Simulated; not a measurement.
# armchair GaN nanoribbon (N = 5, H edges): bands under strain, part 2 of 3

What gap, if any, does the armchair GaN nanoribbon (N = 5, H edges) have, and how does it change under strain?

DFT PBE, plane waves, PAW; relaxation of a wire's period (the session's first sound run).

So far. Step 2 (The relaxed wire): The cell's length comes to 5.575 Å with spin left out.

### Step 3. The perfect wire

This step: DFT PBE, plane waves, PAW; bands of a perfect wire.

At the relaxed period the bands are computed along the axis; those that cross an energy going forward count the channels that a perfect wire would open there.

input.yaml reads:

```yaml
crystal:
  lattice:
    - [16.059, 0.0, 0.0]
    - [0.0, 7.0, 0.0]
    - [0.0, 0.0, 5.5746869651]
  atoms:
    - { symbol: Ga, position: [0.298651951, 0.5, 0.998102172] }
    - { symbol: Ga, position: [0.499988347, 0.5, 0.005661721] }
    - { symbol: Ga, position: [0.701324743, 0.5, 0.998102172] }
    - { symbol: "N", position: [0.304275859, 0.5, 0.326470331] }
    - { symbol: "N", position: [0.499988347, 0.5, 0.338204132] }
    - { symbol: "N", position: [0.695700835, 0.5, 0.326470331] }
    - { symbol: H, position: [0.249481557, 0.5, 0.418613163] }
    - { symbol: H, position: [0.750495137, 0.5, 0.418613163] }
    - { symbol: Ga, position: [0.400535429, 0.5, 0.506127083] }
    - { symbol: Ga, position: [0.599441265, 0.5, 0.506127083] }
    - { symbol: "N", position: [0.399773095, 0.5, 0.838571558] }
    - { symbol: "N", position: [0.600203599, 0.5, 0.838571558] }
    - { symbol: H, position: [0.214260271, 0.5, 0.860903486] }
    - { symbol: H, position: [0.785716423, 0.5, 0.860903486] }
kpoints:
  mp_grid: { grid: [1, 1, 15] }
  band_path: { path: ["Γ", Z], npoints: 90 }
scf:
  occupations: { method: fermi_dirac, width: 0.05 }
hamiltonian:
  xc: pbe
output:
  dos: { e_range: [-5, 4] }
  write_potential: true
  write_density: true
  volumetric_format: npy
```

Launch:

```sh
> dft run input.yaml --threads 4 --pin off --max-ram 16384MiB --backend cpu --events-out ev --progress --plain --runs-dir out
```

Numbers of over 12 decimals in the logs are rounded to 6 here.

Output:

```text
[...]
Crystal: 14 atoms, lattice volume = 626.667 Å³
Basis set: ecut = 420 eV, 12229 PW (Γ)
Bands: 61, of which v1, the nominal top of the filled ones, is band 47 counted from 1 (46 counted from 0)
Symmetry: 4 space group operations
[...]
k-points: 8 of 15 (time reversal used)
[...]
SCF iter   1: F=—  HF=-20899.331742 eV  |F-HF|=—  |Δ(HF+E_count)|=         —  Δρ=1.96e-3  dr2=1.73e-2  ethr=1.77e-3  ⟨swp⟩=6.1  Hψ=2158  notcnv=0  defer=8
[...]
SCF iter   8: F=-20899.345790 eV  HF=-20899.345790 eV  |F-HF|=2.50e-8  |Δ(HF+E_count)|=   7.49e-8  Δρ=1.44e-6  dr2=1.16e-8  ethr=1.06e-10  ⟨swp⟩=12.4  Hψ=2096  notcnv=0
SCF 1 converged in 8 iterations: F = -20899.345790 eV  dr2 = 1.16e-8
[...]
NSCF: frozen V_eff on 91 k-points
WARN: The output density's exchange-correlation potential varies sharply where the density is thin. Do not read a vacuum level from v_tot or v_xc, or from such a field of the output density. On a cell that repeats whose density bears no net charge and no dipole along the vacuum's axis use v_es (v_loc + v_h of the components); under efield.dipole_correction with no amplitude use v_es + v_field, which holds any externa [...]
SCF converged after 8 iterations
Free energy (F): -20899.345790 eV
[...]
Internal energy: -20899.345790 eV  (E = F + TS)
E sigma→0 (E₀):  -20899.345790 eV
Fermi energy:    -1.104606 eV
[...]
--- Band table (eV; the first three rows and the last of 8) ---
  k-point 0: bands = [... 43 lower, -3.2997, -2.9911, -2.7351, -2.5686, 0.3436, 1.7564, 1.9584, 1.9614, ... 10 higher]
  k-point 1: bands = [... 43 lower, -3.3378, -2.9888, -2.7676, -2.5865, 0.3751, 1.7518, 1.9581, 1.9594, ... 10 higher]
  k-point 2: bands = [... 43 lower, -3.4508, -2.9837, -2.8593, -2.6394, 0.4682, 1.7395, 1.9477, 1.9588, ... 10 higher]
  k-point 7: bands = [... 43 lower, -3.8292, -3.4222, -3.2425, -2.9180, 1.5525, 1.7638, 1.8219, 1.9461, ... 10 higher]
```

It took 61 s on 4 threads of Arm Neoverse V1, shared host; peak memory 2.2 GiB; 4 min of CPU time.

Numbers from this step:

```yaml
band_gap: 2.912 eV
```

Electronic bands along the path, in eV, zero at the Fermi level:

```tsv
point	band 44	band 45	band 46	band 47	band 48	band 49	band 50	band 51
Γ	-2.20	-1.89	-1.63	-1.46	1.45	2.86	3.06	3.07
Z	-2.81	-2.28	-2.18	-1.81	2.73	2.86	2.87	3.07
```

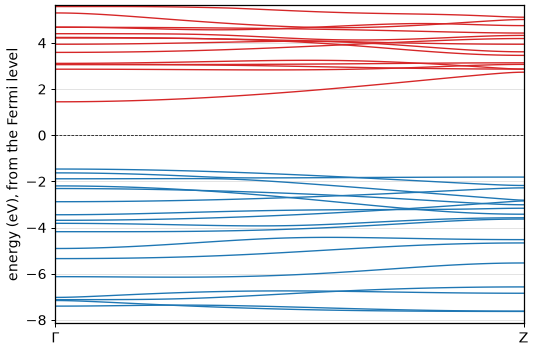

Electronic bands along the path; lines of filled and empty bands in two colours.

The gap is 2.91 eV, with spin left out.

On this path the gap is direct, 2.91 eV, with the valence top at Γ and the conduction bottom at Γ.

### Step 4. At a strained period, period over the relaxed period 0.96, k-mesh 1×1×12

This step: DFT PBE, plane waves, PAW; relaxation at a fixed period.

The period is set to 0.96 times the relaxed one and the atoms relax within it: strain changes bond lengths and angles, which shifts the bands against each other. Against the first PBE run of this kind, the mesh along the wire has 12 points against 15.

The cell differs from the one that the last finished run ended in (c 5.575 → 5.352 Å).

input.yaml: that of step 3 with these lines changed.

```diff
@@ -4,3 +4,3 @@
     - [0.0, 7.0, 0.0]
-    - [0.0, 0.0, 5.5746869651]
+    - [0.0, 0.0, 5.3516994865]
   atoms:
@@ -21,3 +21,3 @@
 kpoints:
-  mp_grid: { grid: [1, 1, 15] }
+  mp_grid: { grid: [1, 1, 12] }
   band_path: { path: ["Γ", Z], npoints: 90 }
@@ -27,6 +27,6 @@
   xc: pbe
+relax:
+  max_steps: 40
+  f_tol: 0.02
 output:
-  dos: { e_range: [-5, 4] }
-  write_potential: true
-  write_density: true
-  volumetric_format: npy
+  stress: true
```

Output:

```text
Warning: output.stress: scf.convergence.dr2_threshold = 1e-7 eV (the SCF's general default) is looser than the 1.4e-9 eV advised for a printed stress (1e-10 eV for each atom of the cell: 14). What an SCF threshold leaves in a stress goes as its square root, and in the free energy as the threshold itself, and one threshold admits the most on a small cell: [figures from the program's tests cut] Every solve of this run  [...]
[...]
Crystal: 14 atoms, lattice volume = 601.601 Å³
Basis set: ecut = 420 eV, 11767 PW (Γ), exchange–correlation on 216×96×72 points (8 copies of the dense FFT grid, shifted against one another)
Bands: 61, of which v1, the nominal top of the filled ones, is band 47 counted from 1 (46 counted from 0)
Symmetry: 4 space group operations
[...]
k-points: 7 of 12 (time reversal used)
[...]
SCF iter   1: F=—  HF=-20898.921418 eV  |F-HF|=—  |Δ(HF+E_count)|=         —  Δρ=1.96e-3  dr2=1.61e-2  ethr=1.77e-3  ⟨swp⟩=6.6  Hψ=1944  notcnv=0  defer=6
[...]
SCF iter   6: F=-20898.938103 eV  HF=-20898.938102 eV  |F-HF|=1.28e-6  |Δ(HF+E_count)|=   2.29e-6  Δρ=1.78e-5  dr2=1.66e-6  ethr=1.06e-8  ⟨swp⟩=3.0  Hψ=1758  notcnv=0
SCF 1 converged in 6 iterations: F = -20898.938103 eV  dr2 = 1.66e-6
[...]
relax step   1: F+E_penalty+E_count = -20898.93810290 eV  Δ(F+E_penalty+E_count) = +0.000e0 eV  max|allowed force component| = 1.304e0 eV/Å  Δτ_max = 0.0000 Å  (6 SCF iters, dr2 threshold 1.00e-5 eV, accepted)
[...]
SCF iter   5: F=-20899.097242 eV  HF=-20899.097280 eV  |F-HF|=3.73e-5  |Δ(HF+E_count)|=   1.99e-5  Δρ=8.42e-5  dr2=4.69e-5  ethr=1.06e-7  ⟨swp⟩=3.0  Hψ=1554  notcnv=0
SCF 2 converged in 5 iterations: F = -20899.097242 eV  dr2 = 4.69e-5
[...]
relax step   2: F+E_penalty+E_count = -20899.09724240 eV  Δ(F+E_penalty+E_count) = -1.591e-1 eV  max|allowed force component| = 6.444e-1 eV/Å  Δτ_max = 0.0655 Å  (5 SCF iters, dr2 threshold 1.00e-4 eV, accepted)
SCF iter   1: F=—  HF=-20899.175294 eV  |F-HF|=—  |Δ(HF+E_count)|=         —  Δρ=3.88e-3  dr2=5.82e-2  ethr=6.89e-4  ⟨swp⟩=4.0  Hψ=1076  notcnv=0  defer=63
[...]
SCF iter   6: F=-20899.160549 eV  HF=-20899.160550 eV  |F-HF|=8.77e-7  |Δ(HF+E_count)|=   7.80e-6  Δρ=2.16e-5  dr2=2.61e-6  ethr=2.76e-8  ⟨swp⟩=3.0  Hψ=1764  notcnv=0
SCF 3 converged in 6 iterations: F = -20899.160549 eV  dr2 = 2.61e-6
relax step   3: F+E_penalty+E_count = -20899.16054940 eV  Δ(F+E_penalty+E_count) = -6.331e-2 eV  max|allowed force component| = 1.316e-1 eV/Å  Δτ_max = 0.0526 Å  (6 SCF iters, dr2 threshold 2.60e-5 eV, accepted)
[...]
relax step   4: F+E_penalty+E_count = -20899.16146487 eV  Δ(F+E_penalty+E_count) = -9.155e-4 eV  max|allowed force component| = 5.836e-2 eV/Å  Δτ_max = 0.0224 Å  (5 SCF iters, dr2 threshold 1.08e-6 eV, accepted)
SCF iter   1: F=—  HF=-20899.162800 eV  |F-HF|=—  |Δ(HF+E_count)|=         —  Δρ=4.88e-4  dr2=1.28e-3  ethr=1.30e-5  ⟨swp⟩=2.0  Hψ=917  notcnv=0  defer=63
[...]
SCF iter   6: F=-20899.162430 eV  HF=-20899.162430 eV  |F-HF|=5.61e-9  |Δ(HF+E_count)|=   8.41e-9  Δρ=2.11e-6  dr2=1.94e-8  ethr=1.06e-10  ⟨swp⟩=5.0  Hψ=1504  notcnv=0
SCF 5 converged in 6 iterations: F = -20899.162430 eV  dr2 = 1.94e-8
relax step   5: F+E_penalty+E_count = -20899.16242951 eV  Δ(F+E_penalty+E_count) = -9.646e-4 eV  max|allowed force component| = 1.098e-2 eV/Å  Δτ_max = 0.0155 Å  (6 SCF iters, accepted)
[...]
the band table was solved once a step of the walk had ended and its energy, with any forces and stress, was formed, with the checks that follow a solve (2472 applications of the Hamiltonian). They found nothing against the state; the energy, forces and stress were not computed again (output.eigenvalues in the input reference)
[...]
SCF converged after 6 iterations
Free energy (F): -20899.162430 eV
[...]
Internal energy: -20899.162430 eV  (E = F + TS)
E sigma→0 (E₀):  -20899.162430 eV
Fermi energy:    -0.903853 eV
[...]
--- Forces (eV/Å), atoms counted from 1 ---
  atom   1  Ga    -0.01097525     0.00000000     0.00341749
  atom   2  Ga    -0.00000000     0.00000000    -0.00583328
  atom   3  Ga     0.01097525     0.00000000     0.00341749
  atom   4  N     -0.00822520     0.00000000     0.00344050
  atom   5  N      0.00000000     0.00000000     0.00289257
  atom   6  N      0.00822520     0.00000000     0.00344050
  atom   7  H      0.00487652     0.00000000    -0.00560833
  atom   8  H     -0.00487652     0.00000000    -0.00560833
  atom   9  Ga     0.00575464     0.00000000    -0.00394631
  atom  10  Ga    -0.00575464     0.00000000    -0.00394631
  atom  11  N      0.00988529     0.00000000     0.00133516
  atom  12  N     -0.00988529     0.00000000     0.00133516
  atom  13  H      0.00471273     0.00000000     0.00281653
  atom  14  H     -0.00471273     0.00000000     0.00281653
  max |Σ_I F_I| component: 3.06e-5 eV/Å
--- Stress (GPa, compression-positive) ---
       -0.000287       0.000000       0.000000
        0.000000       0.189929       0.000000
        0.000000       0.000000       2.332690
  P = ⅓ Tr σ = 0.8408 GPa (8.408 kbar)
--- Band table (eV; the first three rows and the last of 7) ---
  k-point 0: bands = [... 43 lower, -2.9328, -2.9176, -2.5302, -2.4176, 0.5956, 1.9457, 2.0533, 2.1339, ... 10 higher]
  k-point 1: bands = [... 43 lower, -2.9658, -2.9268, -2.5837, -2.4458, 0.6382, 1.9444, 2.0783, 2.1244, ... 10 higher]
  k-point 2: bands = [... 43 lower, -3.1185, -2.9115, -2.7339, -2.5284, 0.7669, 1.9421, 2.0704, 2.1088, ... 10 higher]
  k-point 6: bands = [... 43 lower, -3.7924, -3.2718, -3.1679, -2.8313, 1.8000, 1.8148, 1.9512, 2.1246, ... 10 higher]
--- Relaxed structure (5 steps of the walk, 5 accepted, 0 SCFs on fresh bases) ---
  F+E_penalty+E_count = -20899.16242951 eV   max|allowed force component| = 1.098e-2 eV/Å
  atoms:
    - { symbol: Ga, position: [0.293974, 0.5, 0.992662] }
    - { symbol: Ga, position: [0.499988347, 0.5, 0.00078205] }
    - { symbol: Ga, position: [0.706002, 0.5, 0.992662] }
    - { symbol: N, position: [0.299513, 0.5, 0.331980] }
    - { symbol: N, position: [0.499988347, 0.5, 0.342651] }
    - { symbol: N, position: [0.700464, 0.5, 0.331980] }
    - { symbol: H, position: [0.246624, 0.5, 0.436628] }
    - { symbol: H, position: [0.753353, 0.5, 0.436628] }
    - { symbol: Ga, position: [0.398707, 0.5, 0.501705] }
    - { symbol: Ga, position: [0.601269, 0.5, 0.501705] }
    - { symbol: N, position: [0.397591, 0.5, 0.844069] }
    - { symbol: N, position: [0.602386, 0.5, 0.844069] }
    - { symbol: H, position: [0.211313, 0.5, 0.841961] }
    - { symbol: H, position: [0.788664, 0.5, 0.841961] }
```

Elapsed: 71 s, on 4 threads; peak memory 2.2 GiB.

The steps of the relaxation:

```tsv
step	energy less that of the first step (eV)	largest force component (eV/Å)
1	0.0000	1.3035
2	-0.1591	0.6444
3	-0.2224	0.1316
4	-0.2234	0.0584
5	-0.2243	0.0110
```

Forces are held to the 4 operations that the run works with; a distortion that breaks them can't arise in this run.

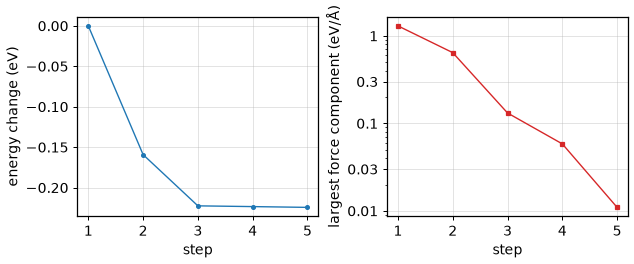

Energy and largest force along the relaxation.

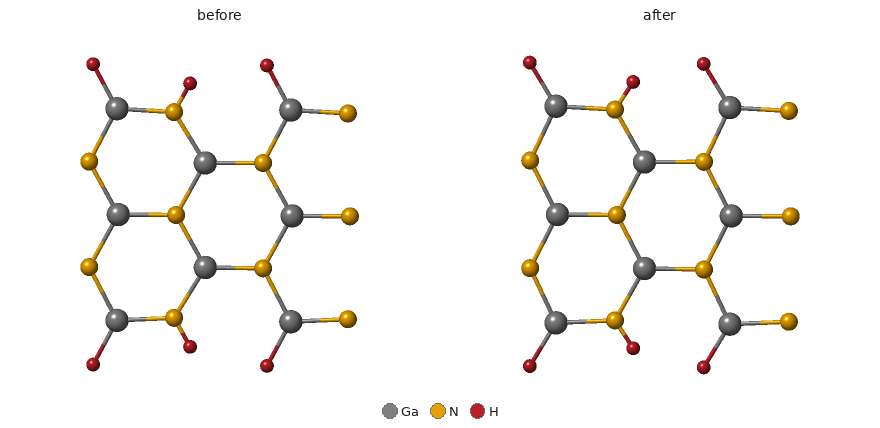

Before and after, at one scale.

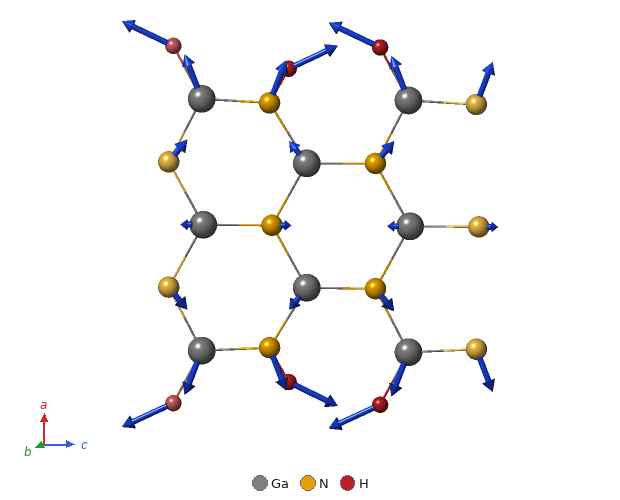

Displacements in the relaxation, exaggerated; the longest in the cell stands for 0.11 Å. Some periodic images of atoms are drawn too.

The atoms that moved most (Å):

```tsv
atom	dx	dy	dz	length
H13	-0.047	0.000	-0.101	0.112
H14	0.047	0.000	-0.101	0.112
H8	0.046	0.000	0.096	0.107
H7	-0.046	0.000	0.096	0.107
N6	0.076	0.000	0.029	0.082
N4	-0.076	0.000	0.029	0.082
Ga1	-0.075	0.000	-0.029	0.081
Ga3	0.075	0.000	-0.029	0.081
```

The relaxed structure:

```xyz
14
Lattice="16.0590 0.0000 0.0000 0.0000 7.0000 0.0000 0.0000 0.0000 5.3517" Properties=species:S:1:pos:R:3
Ga    4.7209    3.5000    5.3124
Ga    8.0293    3.5000    0.0042
Ga   11.3377    3.5000    5.3124
N     4.8099    3.5000    1.7767
N     8.0293    3.5000    1.8338
N    11.2488    3.5000    1.7767
H     3.9605    3.5000    2.3367
H    12.0981    3.5000    2.3367
Ga    6.4028    3.5000    2.6850
Ga    9.6558    3.5000    2.6850
N     6.3849    3.5000    4.5172
N     9.6737    3.5000    4.5172
H     3.3935    3.5000    4.5059
H    12.6652    3.5000    4.5059
```

This step gave:

| Quantity | Value |
| --- | --- |
| band gap | 3.013 eV |

Electronic bands along the path, in eV, zero at the Fermi level:

```tsv
point	band 44	band 45	band 46	band 47	band 48	band 49	band 50	band 51
Γ	-2.03	-2.01	-1.63	-1.51	1.50	2.85	2.96	3.04
Z	-2.89	-2.37	-2.26	-1.93	2.70	2.72	2.85	3.03
```

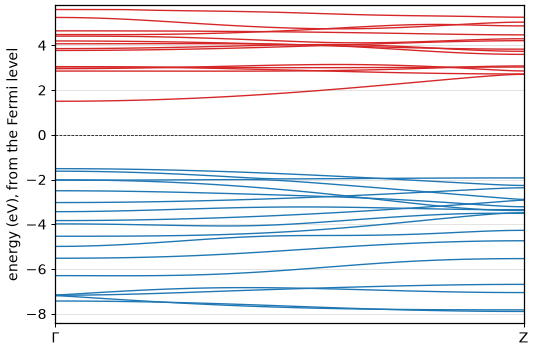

Electronic bands along the path; lines of filled and empty bands in two colours.

The gap is 3.01 eV, against 2.91 eV under PBE at the relaxed period.

### Step 5. At a strained period, period over the relaxed period 0.98, k-mesh 1×1×11

The period is set to 0.98 times the relaxed one and the atoms relax within it: strain changes bond lengths and angles, which shifts the bands against each other. Against the first PBE run of this kind, the mesh along the wire has 11 points against 15.

The cell differs from the one that the last finished run ended in (c 5.352 → 5.463 Å).

input.yaml: that of step 4 with these lines changed.

```diff
@@ -4,3 +4,3 @@
     - [0.0, 7.0, 0.0]
-    - [0.0, 0.0, 5.3516994865]
+    - [0.0, 0.0, 5.4631932258]
   atoms:
@@ -21,3 +21,3 @@
 kpoints:
-  mp_grid: { grid: [1, 1, 12] }
+  mp_grid: { grid: [1, 1, 11] }
   band_path: { path: ["Γ", Z], npoints: 90 }
```

Output:

```text
[...]
Crystal: 14 atoms, lattice volume = 614.134 Å³
Basis set: ecut = 420 eV, 11985 PW (Γ), exchange–correlation on 216×96×80 points (8 copies of the dense FFT grid, shifted against one another)
Bands: 61, of which v1, the nominal top of the filled ones, is band 47 counted from 1 (46 counted from 0)
Symmetry: 4 space group operations
[...]
- { symbol: N, position: [0.698096, 0.5, 0.329354] }
    - { symbol: H, position: [0.248012, 0.5, 0.427471] }
    - { symbol: H, position: [0.751965, 0.5, 0.427471] }
    - { symbol: Ga, position: [0.399672, 0.5, 0.504081] }
    - { symbol: Ga, position: [0.600305, 0.5, 0.504081] }
    - { symbol: N, position: [0.398722, 0.5, 0.841204] }
    - { symbol: N, position: [0.601255, 0.5, 0.841204] }
    - { symbol: H, position: [0.212979, 0.5, 0.851133] }
    - { symbol: H, position: [0.786998, 0.5, 0.851133] }
[key lines of the parts left out:]
SCF converged after 6 iterations
Free energy (F): -20899.299480 eV
Fermi energy:    -1.002368 eV
P = ⅓ Tr σ = 0.4531 GPa (4.531 kbar)
```

Wall time 71 s (4 threads); peak memory 2.2 GiB; 4.7 min of CPU time.

The steps of the relaxation:

```tsv
step	energy less that of the first step (eV)	largest force component (eV/Å)
1	0.0000	0.5750
2	-0.0365	0.2880
3	-0.0503	0.0562
4	-0.0504	0.0374
5	-0.0506	0.0124
```

The run keeps the 4 symmetry operations that it works with, so distortions that break them were not tested.

The atoms that moved most (Å):

```tsv
atom	dx	dy	dz	length
H14	0.021	0.000	-0.053	0.057
H13	-0.021	0.000	-0.053	0.057
H7	-0.024	0.000	0.048	0.054
H8	0.024	0.000	0.048	0.054
N4	-0.038	0.000	0.016	0.042
N6	0.038	0.000	0.016	0.042
Ga1	-0.037	0.000	-0.014	0.039
Ga3	0.037	0.000	-0.014	0.039
```

Final coordinates:

```xyz
14
Lattice="16.0590 0.0000 0.0000 0.0000 7.0000 0.0000 0.0000 0.0000 5.4632" Properties=species:S:1:pos:R:3
Ga    4.7595    3.5000    5.4392
Ga    8.0293    3.5000    0.0187
Ga   11.2991    3.5000    5.4392
N     4.8479    3.5000    1.7993
N     8.0293    3.5000    1.8593
N    11.2107    3.5000    1.7993
H     3.9828    3.5000    2.3354
H    12.0758    3.5000    2.3354
Ga    6.4183    3.5000    2.7539
Ga    9.6403    3.5000    2.7539
N     6.4031    3.5000    4.5957
N     9.6555    3.5000    4.5957
H     3.4202    3.5000    4.6499
H    12.6384    3.5000    4.6499
```

The gap is 2.97 eV, against 2.91 eV under PBE at the relaxed period.

### Step 6. At a strained period, period over the relaxed period 1.02, k-mesh 1×1×11

The period is set to 1.02 times the relaxed one and the atoms relax within it: strain changes bond lengths and angles, which shifts the bands against each other. Against the first PBE run of this kind, the mesh along the wire has 11 points against 15.

The cell differs from the one that the last finished run ended in (c 5.463 → 5.686 Å).

input.yaml: that of step 5 with these lines changed.

```diff
@@ -4,3 +4,3 @@
     - [0.0, 7.0, 0.0]
-    - [0.0, 0.0, 5.4631932258]
+    - [0.0, 0.0, 5.6861807044]
   atoms:
```

Output:

```text
[...]
Crystal: 14 atoms, lattice volume = 639.201 Å³
Basis set: ecut = 420 eV, 12501 PW (Γ), exchange–correlation on 216×96×80 points (8 copies of the dense FFT grid, shifted against one another)
Bands: 61, of which v1, the nominal top of the filled ones, is band 47 counted from 1 (46 counted from 0)
Symmetry: 4 space group operations
[...]
- { symbol: N, position: [0.693374, 0.5, 0.323832] }
    - { symbol: H, position: [0.250959, 0.5, 0.409895] }
    - { symbol: H, position: [0.749017, 0.5, 0.409895] }
    - { symbol: Ga, position: [0.401371, 0.5, 0.507704] }
    - { symbol: Ga, position: [0.598606, 0.5, 0.507704] }
    - { symbol: N, position: [0.400731, 0.5, 0.836096] }
    - { symbol: N, position: [0.599246, 0.5, 0.836096] }
    - { symbol: H, position: [0.215440, 0.5, 0.870919] }
    - { symbol: H, position: [0.784537, 0.5, 0.870919] }
[key lines of the parts left out:]
SCF converged after 5 iterations
Free energy (F): -20899.301666 eV
Fermi energy:    -1.213286 eV
P = ⅓ Tr σ = -0.3137 GPa (-3.137 kbar)
```

The job ended after 69 s (4 threads; peak memory 2.3 GiB; 4.5 min of CPU time).

Relaxation path:

```tsv
step	energy less that of the first step (eV)	largest force component (eV/Å)
1	0.0000	0.4257
2	-0.0309	0.2159
3	-0.0409	0.0340
4	-0.0410	0.0091
```

Forces are held to the 4 operations that the run works with; a distortion that breaks them can't arise in this run.

The atoms that moved most (Å):

```tsv
atom	dx	dy	dz	length
H13	0.019	0.000	0.057	0.060
H14	-0.019	0.000	0.057	0.060
H7	0.024	0.000	-0.050	0.055
H8	-0.024	0.000	-0.050	0.055
N4	0.037	0.000	-0.015	0.040
N6	-0.037	0.000	-0.015	0.040
Ga3	-0.036	0.000	0.013	0.038
Ga1	0.036	0.000	0.013	0.038
```

Final coordinates:

```xyz
14
Lattice="16.0590 0.0000 0.0000 0.0000 7.0000 0.0000 0.0000 0.0000 5.6862" Properties=species:S:1:pos:R:3
Ga    4.8321    3.5000    5.6887
Ga    8.0293    3.5000    0.0420
Ga   11.2265    3.5000    5.6887
N     4.9237    3.5000    1.8414
N     8.0293    3.5000    1.9121
N    11.1349    3.5000    1.8414
H     4.0302    3.5000    2.3307
H    12.0285    3.5000    2.3307
Ga    6.4456    3.5000    2.8869
Ga    9.6130    3.5000    2.8869
N     6.4353    3.5000    4.7542
N     9.6233    3.5000    4.7542
H     3.4597    3.5000    4.9522
H    12.5989    3.5000    4.9522
```

Electronic bands along the path, in eV, zero at the Fermi level:

```tsv
point	band 44	band 45	band 46	band 47	band 48	band 49	band 50	band 51
Γ	-2.20	-1.80	-1.61	-1.42	1.41	2.86	3.07	3.08
Z	-2.75	-2.22	-2.11	-1.74	2.74	2.87	2.94	3.07
```

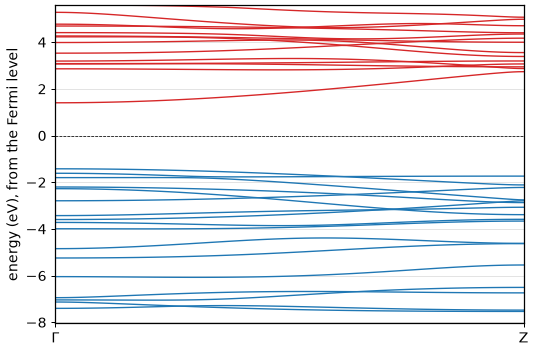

Electronic bands along the path; lines of filled and empty bands in two colours.

The gap is 2.83 eV, against 2.91 eV under PBE at the relaxed period.

(Part 2 of 3 ends here.)

[Logs are printed without paths, hosts, clocks, repeated set-up lines and the standing remarks that a program may print on its own settings, such as how far it seeks lower states.]

[Hosts, paths, dates, database ids (printed as entryN), source tags and the programs' standing remarks are cut or masked in the printed files.]
